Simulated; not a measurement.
## Run report: Mo, single-point calculation (part 2 of 2)

The same run, continued: Mo (P1, 8 atoms in the cell); DFT, LDA, plane waves, PAW, Ueff = 2.44 eV on Mo d, spin-polarised; cutoff 420 eV, 4×4×4 k-mesh, Gaussian smearing of 0.0437 eV, collinear spins. The structure is a deliberately distorted cell.

Output, continued
```
  k-point 2 ↑: bands = ["-40.1320", "-40.0558", "-40.0465", "-40.0320", "-39.9229", "-39.9130", "-39.9063", "-39.8071", "-14.8050", "-14.7810", "-14.7688", "-14.6535", "-14.6479", "-14.6033", "-14.5783", "-14.5152", "-14.3346", "-14.3014", "-14.2673", "-14.1094", "-14.0300", "-13.9083", "-13.8863", "-13.8575", "-13.7288", "-13.7116", "-13.7004", "-13.6350", "-13.6279", "-13.5951", "-13.5807", "-13.5677", "15.1145", "15.5902", "15.8720", "15.9462", "16.0697", "16.1054", "16.2340", "16.2850", "16.4213", "17.0939", "17.2568", "17.3490", "17.5157", "17.5745", "17.9008", "18.1346", "18.2381", "18.3553", "18.7324", "18.7710", "18.8532", "18.9458", "19.0953", "19.7753", "21.2237", "21.3694", "21.5708", "21.7172", "21.8097", "21.9596", "22.2194", "22.2846", "22.4422", "22.6613", "22.8422", "22.8825", "23.0100", "23.5386", "23.5658", "23.8573", "23.9464", "24.2014", "25.2588", "25.3360", "28.4053", "28.6642", "28.6914", "30.2214"]
  k-point 31 ↓: bands = ["-40.1552", "-40.0659", "-40.0309", "-39.9935", "-39.9620", "-39.9447", "-39.9233", "-39.7792", "-14.8792", "-14.8499", "-14.8231", "-14.8150", "-14.7412", "-14.6533", "-14.6391", "-14.4068", "-14.2768", "-14.2069", "-14.1470", "-14.1188", "-14.0058", "-13.9517", "-13.8823", "-13.8439", "-13.7181", "-13.6713", "-13.6543", "-13.6074", "-13.6023", "-13.5583", "-13.5089", "-13.4795", "14.6281", "15.2365", "15.4901", "15.5980", "15.6423", "15.6899", "15.7051", "15.7668", "15.8972", "16.9109", "17.0488", "17.1562", "17.3757", "17.4564", "17.9760", "18.4309", "18.6456", "18.9645", "19.4615", "19.6574", "19.7896", "19.8513", "19.9101", "20.2326", "21.0124", "21.2937", "21.4789", "21.5621", "21.8999", "22.0300", "22.2047", "22.4599", "22.5164", "22.8373", "22.9251", "23.1100", "23.3127", "23.5524", "23.8130", "23.8720", "24.4380", "24.6573", "25.1505", "26.7296", "26.8934", "27.0186", "27.8471", "29.2337"]
Occupation matrices written to [file]
```

File v_z.tsv
```
# z_ang	v_es[eV]	v_tot_up[eV]	v_tot_dn[eV]
# format = dft-planar-average/11
# xc	lda
# density_cutoff_ev	1680
# datasets	Mo=:simpson_from_first_knot:soft:shift=-1654400
# lattice	-3.217628000	3.139560000	3.163872000
# lattice	3.187331000	-3.150675000	3.144690000
# lattice	3.162047000	3.095094000	-3.174986000
# sites	8
# site	42	-0.029342727	-0.005406983	6.267277482
# site	42	1.564316211	1.625758458	-1.479231140
# site	42	4.651582011	1.544129146	-1.575615999
# site	42	-0.034653364	3.030788699	3.139155066
# site	42	1.497903577	-1.498502322	4.736835118
# site	42	3.150265022	0.001541353	3.099547459
# site	42	3.090951272	3.102032883	-0.015069439
# site	42	1.580901749	1.512406615	1.601958294
0.000000	-2.460984e0	-1.808862e1	-1.808862e1
0.136149	-1.756148e0	-1.725279e1	-1.725279e1
0.272299	-7.920104e-2	-1.525379e1	-1.525379e1
0.408448	2.413380e0	-1.225583e1	-1.225583e1
0.544598	5.491149e0	-8.527897e0	-8.527897e0
0.680747	8.859557e0	-4.434868e0	-4.434868e0
0.816897	1.217013e1	-4.107584e-1	-4.107584e-1
0.953046	1.505665e1	3.098292e0	3.098292e0
1.089196	1.721047e1	5.722919e0	5.722919e0
1.225345	1.846947e1	7.265184e0	7.265184e0
1.361495	1.882552e1	7.703928e0	7.703928e0
1.497644	1.830235e1	7.061364e0	7.061364e0
1.633794	1.687746e1	5.318230e0	5.318230e0
1.769943	1.457992e1	2.520243e0	2.520243e0
1.906093	1.160046e1	-1.101642e0	-1.101642e0
2.042242	8.262162e0	-5.159848e0	-5.159848e0
2.178391	4.930597e0	-9.207018e0	-9.207018e0
2.314541	1.945305e0	-1.281973e1	-1.281973e1
2.450690	-4.104651e-1	-1.564957e1	-1.564957e1
2.586840	-1.919052e0	-1.744638e1	-1.744638e1
2.722989	-2.439405e0	-1.806439e1	-1.806439e1
2.859139	-1.922456e0	-1.745717e1	-1.745717e1
2.995288	-4.186968e-1	-1.567305e1	-1.567305e1
3.131438	1.929510e0	-1.285981e1	-1.285981e1
3.267587	4.902945e0	-9.269898e0	-9.269898e0
3.403737	8.216318e0	-5.254495e0	-5.254495e0
3.539886	1.152713e1	-1.240486e0	-1.240486e0
3.676036	1.446609e1	2.320933e0	2.320933e0
3.812185	1.670567e1	5.037523e0	5.037523e0
3.948335	1.804892e1	6.671331e0	6.671331e0
4.084484	1.844408e1	7.152602e0	7.152602e0
4.220634	1.788898e1	6.475302e0	6.475302e0
4.356783	1.638157e1	4.642480e0	4.642480e0
4.492932	1.399438e1	1.748114e0	1.748114e0
4.629082	1.095464e1	-1.935074e0	-1.935074e0
4.765231	7.606583e0	-5.994162e0	-5.994162e0
4.901381	4.320640e0	-9.974657e0	-9.974657e0
5.037530	1.431318e0	-1.345888e1	-1.345888e1
5.173680	-7.868930e-1	-1.611131e1	-1.611131e1
5.309829	-2.126877e0	-1.769771e1	-1.769771e1
```

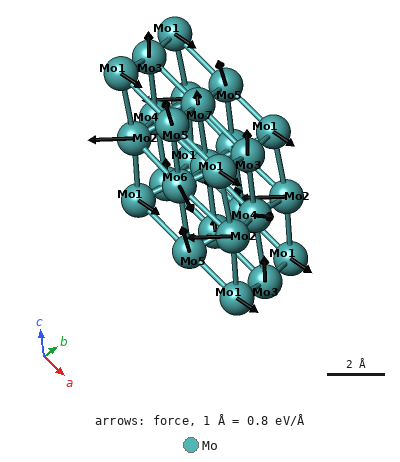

**Figure 1.** Forces on the atoms as black arrows (ball-and-stick view of the cell of the calculation, seen slightly off an axis; atoms are numbered from 1 in the order of the input). The largest act on Mo2 (1.32 eV/Å); Mo4 (1.12 eV/Å); Mo5 (1.01 eV/Å); Mo6 (1.00 eV/Å), among others. The geometry is not a stationary point of this energy.

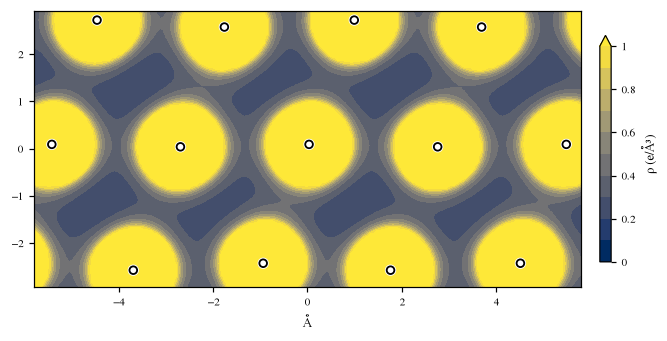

**Figure 2.** Valence pseudo-density on the (101̄) plane of the conventional cell. Circles mark the nuclei in the plane (Mo). The plane passes through Mo nuclei. Mo–Mo (2.70 Å): ρ is about 0.41 e/Å³ halfway. Mo–Mo (2.75 Å): the density is about 0.36 e/Å³ at the midpoint. Mo–Mo (2.80 Å): ρ is about 0.34 e/Å³ halfway. Away from the nuclei the density in this plane falls to 0.23 e/Å³ at its lowest. In a PAW calculation such maps are meaningful between the atoms, not at the nuclei.

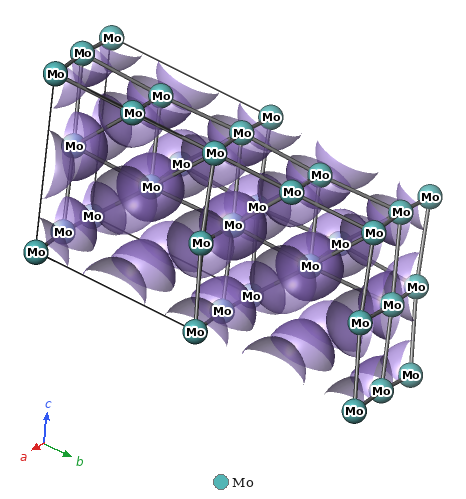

**Figure 3.** Isosurface of the valence electron density at 0.6 e/Å³ (purple), seen slightly off an axis. Sticks mark near contacts. The outline is the cell set on symmetry axes. At this value the density breaks into separate islands; it holds about 75 % of the electrons treated as valence (semicore included). It is pinched off along the Mo–Mo (2.58 Å), Mo–Mo (2.63 Å), Mo–Mo (2.67 Å) and Mo–Mo (2.72 Å) contacts. On the grid the lowest density along these lines, outside the cores, is 0.5 e/Å³ (Mo–Mo, 2.58 Å), 0.46 e/Å³ (Mo–Mo, 2.63 Å), 0.42 e/Å³ (Mo–Mo, 2.67 Å) and 0.38 e/Å³ (Mo–Mo, 2.72 Å).

This output came from the following input.

Input
```yaml
crystal:
  lattice:
    - [-3.217628, 3.13956, 3.163872]
    - [3.187331, -3.150675, 3.14469]
    - [3.162047, 3.095094, -3.174986]
  atoms:
    - { symbol: Mo, position: [0.994363, 0.993585, 0.001032] }
    - { symbol: Mo, position: [0.029725, 0.014732, 0.510114] }
    - { symbol: Mo, position: [0.007983, 0.487865, 0.987424] }
    - { symbol: Mo, position: [0.985485, 0.49965, 0.488203] }
    - { symbol: Mo, position: [0.514687, 0.989007, 0.000532] }
    - { symbol: Mo, position: [0.4993, 0.992286, 0.50413] }
    - { symbol: Mo, position: [0.502782, 0.492064, 0.993137] }
    - { symbol: Mo, position: [0.500864, 0.50793, 0.497638] }
kpoints:
  mp_grid: { grid: [4, 4, 4], shift: [0.5, 0.5, 0.0] }
magnetization:
  spin_polarized: true
scf:
  occupations: { method: gaussian, width: 0.0437 }
hamiltonian:
  pseudopotentials: { kind: paw }
  xc: lda
  hubbard: { projectors: atomic, sites: [{ species: Mo, l: d, u_eff: 2.44 }] }
basis:
  ecutwfc: 420
output:
  forces: true
  stress: true
  eigenvalues: true
  write_density: true
  write_potential: true
  elf: true
  volumetric_format: npy
```

Run as:
```bash
dft run input.yaml --threads 1 --pin off --max-ram 2560MiB --backend cpu --events-out ev --progress --plain --runs-dir out
```

Summary

```tsv
quantity	value
outcome	converged
space group (tolerance 0.01 Å)	P1 (1)
electrons treated	112
free energy	−38721.4747 eV
Fermi energy	20.544 eV
net moment of the cell	0.00 μB
integrated absolute moment	0.00 μB
pressure	−14.15 GPa
largest force (length of the vector)	1.324 eV/Å
hardware	1 thread of an x86-64 CPU, shared host
wall time	36 s
peak memory	0.83 GiB
```

Remarks

Settings noted for this run: hamiltonian.xc set to lda (from pbe). The program warns: spin is on but no starting moments are given. The cell is under a tension of 14.2 GPa at this level, so it is not at its volume of zero pressure.
